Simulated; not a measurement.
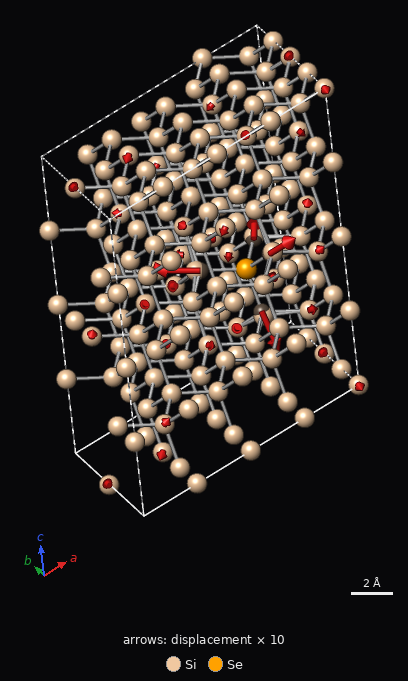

This is a relaxation of a defect cell of composition Si127Se. The starting structure is drawn faded, the final one solid; red arrows show the displacements, 10 times their true length.

A ball-and-stick model of the cell of the calculation (origin shifted), seen slightly off an axis.

Computed with DFT, PBEsol, PAW, plane waves. Settings: plane-wave cutoff 420 eV; k-point mesh 1 × 1 × 1; mesh shifted by (0.25, 0.25, 0.25); collinear spin; atoms relaxed in a fixed cell; force threshold 0.03 eV/Å; at most 80 steps.

Which element moves most?

Silicon: up to 0.24 Å, against 0.04 Å for selenium.

What happened in the run?

The atom that moves furthest is a Si atom (0.24 Å roughly along [−3 1 1]). By element the largest moves are Si 0.24 Å, Se 0.04 Å. The cell doesn't change. Among the contacts that change: Se–Si 2.331 → 2.550 Å, Se–Si 2.318 → 2.507 Å, Si–Si 2.267 → 2.352 Å, Si–Si 2.431 → 2.350 Å. Among the angles between lasting bonds that change: Si–Si–Si 110.8° → 104.0°, Si–Si–Se 109.9° → 103.7°, Si–Si–Si 107.6° → 113.5°. Over 6 geometry steps the energy falls by 1.794 eV per cell of the calculation. The largest force component goes from 1.5 to 0.0051 eV/Å. The program noted that the starting moments weren't kept.

Run time: the run behind this (128 atoms in its input, 3 SCF iterations) took 11 s of wall time on one NVIDIA GB200 GPU, with 8 threads of Arm Neoverse V2. The command was `dft run in.yaml --threads 8 --pin off --max-ram 118750MiB --runs-dir r --events-out ev --progress --plain --backend cuda --devices 0, --max-vram 170GiB`. The host was shared with other jobs. The program was a development build.
